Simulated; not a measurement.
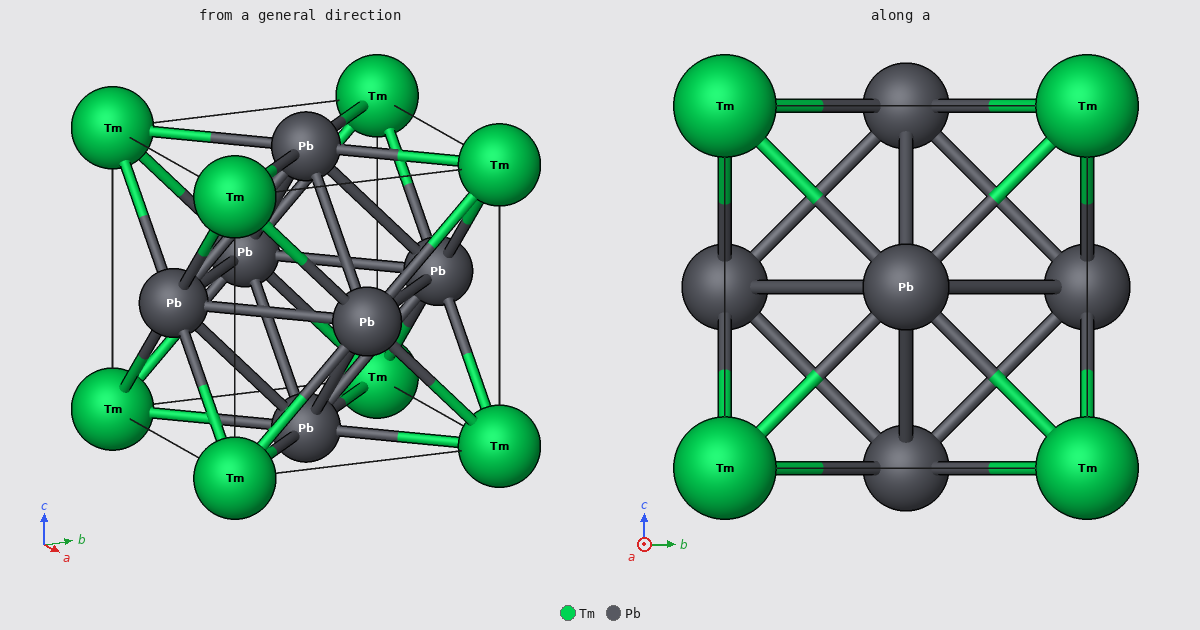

Crystal structure, ball-and-stick style, seen from a general direction and along the a axis. The conventional unit cell is outlined; an atom on or near a face, edge or corner is repeated at each equivalent position.

> What composition does the cell have?

TmPb₃. The cell holds 1 Tm, 3 Pb, counting shared atoms by their share.

> Which of the 230 space groups is it?

Pm-3m (No. 221), with Tm on 1a and Pb on 3c.

> Which known structure type is this?

Cu₃Au (L1₂) type.

The starting point was a structure type known for this compound. The cell was then strained or its atoms displaced on purpose. It was run through an electronic-structure code as a DFT input.

The PBE+U single point behind this (4 atoms in its input) took 21 s on 2 threads of Intel Xeon at 2.7 GHz, with a peak memory of 0.69 GiB. The host was shared with other jobs. The program was a development build.
